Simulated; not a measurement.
**Ti: 5 runs along one coordinate**

System: Ti (2 atoms in the cell).
Method: DFT, LDA (PW92), plane waves (420 eV) with PAW, scalar-relativistic, no spin polarisation.

The 5 runs differ only in the geometry, by an even scaling of the cell at fixed fractional positions.

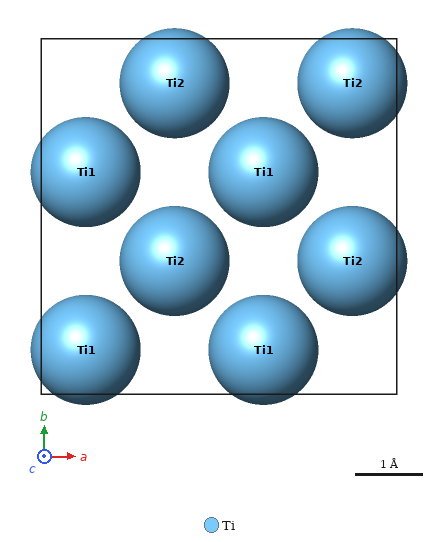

Figure 1. The structure of run 3 (spheres-only view of the cell 4 times as large as that of the calculation, set on its symmetry axes, along the c axis; atoms are numbered from 1 in the order of the input).

**Input of run 3**
```yaml
crystal:
  lattice:
    - [0.0, 2.6804349531, 2.6804349531]
    - [2.6804349531, 0.0, 2.6804349531]
    - [2.6804349531, 2.6804349531, 0.0]
  atoms:
    - { symbol: Ti, position: [0.125, 0.125, 0.125] }
    - { symbol: Ti, position: [0.875, 0.875, 0.875] }
hamiltonian:
  xc: lda
  pseudopotentials:
    kind: paw
    paw:
      Ti: "pseudopotentials/Ti.paw"
basis:
  ecutwfc: 420
  fft_grid_basis: typed
kpoints:
  mp_grid: { grid: [11, 11, 11], shift: [0, 0, 0] }
magnetization:
  spin_polarized: false
scf:
  occupations: { method: fermi_dirac, width: 0.1 }
  lower_state_search: "off"
output:
  stress: true
```

Run 4 differs from it as follows:
```diff
-    - [0.0, 2.6804349531, 2.6804349531]
-    - [2.6804349531, 0.0, 2.6804349531]
-    - [2.6804349531, 2.6804349531, 0.0]
+    - [0.0, 2.7500875779, 2.7500875779]
+    - [2.7500875779, 0.0, 2.7500875779]
+    - [2.7500875779, 2.7500875779, 0.0]
```

**Results, with one run withheld**

```tsv
run	volume per atom (Å³)	free energy per atom, from the lowest run given (meV)	pressure (GPa)
1	17.718	15.21	3.37
2	18.488	3.61	1.53
3	19.258	0.00	0.01
4	20.799	?	?
5	21.569	27.06	−3.53
```

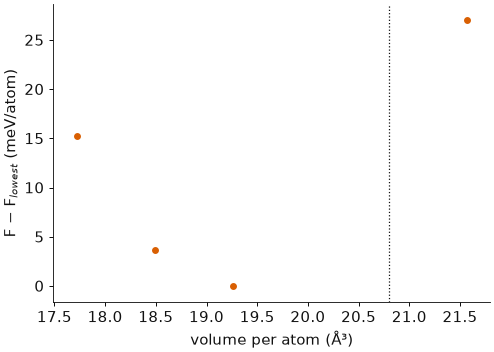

Figure 2. Free energy per atom of the runs given; the dotted line marks run 4.

Fit the runs given and predict run 4.

A quadratic polynomial in V^(−2/3) (the Birch–Murnaghan form), fitted to the 4 runs given, misses them by at most 0.16 meV per atom. With x = V^(−2/3) − 0.13960 Å⁻², it reads F = 0.11874 + 107.58 x + 2.5243e+05 x² (meV per atom). At run 4 it gives 13.06 meV per atom, and the run itself gives 12.50. The slope of the fit gives a pressure −dF/dV of −2.46 GPa there, and the run prints −2.50 GPa. The fit has its minimum at 19.216 Å³ per atom, where V d²F/dV² gives 36.3 GPa: the bulk modulus at this level, since symmetry fixes the shape and the positions.

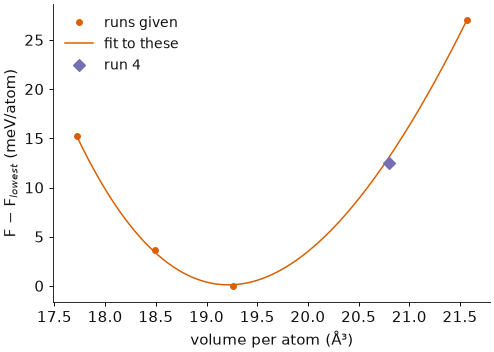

Figure 3. The fit and the withheld run.

**Output, shortened to warnings, some set-up lines, iterations and results (run 4)**
```
Warning: [file] the record states the generating functional pbe (its physics header spells it `PBE`), which answers neither for hamiltonian.xc's functional nor for the lda family's — results may be inconsistent (PPs are generated against a specific XC)
Basis set: ecut = 420 eV, 869 PW (Γ)
Symmetry: 48 space group operations
k-points: 56 of 1331
Initial density: superposition of atomic densities (neutral atoms: chi_scale 0, normalization atom), corrected by the library's trained network
[...]
SCF iter   1: F=—  HF=-4896.095518 eV  |F-HF|=—  |Δ(HF+E_count)|=         —  Δρ=1.12e-2  dr2=2.17e-2  ethr=1.77e-3  ⟨swp⟩=4.2  Hψ=3668  notcnv=0
SCF iter   2: F=—  HF=-4896.091765 eV  |F-HF|=—  |Δ(HF+E_count)|=   3.75e-3  Δρ=5.33e-3  dr2=4.45e-3  ethr=9.06e-5  ⟨swp⟩=2.7  Hψ=1653  notcnv=0
SCF iter   3: F=—  HF=-4896.091382 eV  |F-HF|=—  |Δ(HF+E_count)|=   3.84e-4  Δρ=9.33e-4  dr2=2.89e-4  ethr=1.85e-5  ⟨swp⟩=2.6  Hψ=1476  notcnv=0
SCF iter   4: F=—  HF=-4896.091403 eV  |F-HF|=—  |Δ(HF+E_count)|=   2.15e-5  Δρ=1.60e-4  dr2=1.86e-5  ethr=1.20e-6  ⟨swp⟩=1.0  Hψ=898  notcnv=0
SCF iter   5: F=—  HF=-4896.091398 eV  |F-HF|=—  |Δ(HF+E_count)|=   5.08e-6  Δρ=4.76e-5  dr2=1.20e-6  ethr=7.77e-8  ⟨swp⟩=2.2  Hψ=1132  notcnv=0
SCF iter   6: F=-4896.091398 eV  HF=-4896.091398 eV  |F-HF|=3.08e-8  |Δ(HF+E_count)|=   2.74e-8  Δρ=1.55e-5  dr2=7.03e-8  ethr=4.17e-10  ⟨swp⟩=2.7  Hψ=3443  notcnv=0
SCF 1 converged in 6 iterations: F = -4896.091398 eV  dr2 = 7.03e-8
SCF converged after 6 iterations
Free energy (F): -4896.091398 eV
Harris-Foulkes:  -4896.091398 eV  (|F-HF|=3.08e-8)
Internal energy: -4895.900343 eV  (E = F + TS)
E sigma→0 (E₀):  -4895.995870 eV
Entropy (-TS):   -0.191055 eV (-95.527 meV/atom)
Fermi energy:    10.096167 eV
--- Per-component energies (eV) ---
  E_band       = -379.077729
  E_kinetic    = 552.169692
  E_local      = -2141.205184  (includes V_loc(G=0)·N_el)
  E_nonlocal   = 33.691541
  E_hartree    = 884.929314
  E_xc         = -191.737236
  E_vxc        = -241.255690  (∫ρ·V_xc dr)
  E_paw        = -2003.594451  (= ΣΔE_a)
  E_vpaw       = -352.345950  (= ΣTr[D̂ρ^β])
  E_aug_tail   = 0.000210  (compensation charges beyond the density's cutoff)
  E_ewald      = -2030.806130
  E_core_change = 0.651901  (= ΣΔE_core)
  E_smearing   = -0.191055  (= −TS)
  E_closure    = -0.000000  (closes the sum)
  Σ components = -4896.091398   (vs F -4896.091398, Δ=0.00e0)
--- Stress (GPa, compression-positive) ---
       -2.502416      -0.000000       0.000000
       -0.000000      -2.502416       0.000000
       -0.000000       0.000000      -2.502416
  P = ⅓ Tr σ = -2.5024 GPa (-25.024 kbar)
```

Warnings of the run: the PAW datasets were made with another functional.

Cost: 5 timed runs behind this (inputs of 2 atoms) needed 0.99 to 1.1 s of wall time each (median 1.1 s), on 2 threads of Arm Neoverse V1. The hosts were shared with other jobs. The program was a development build.
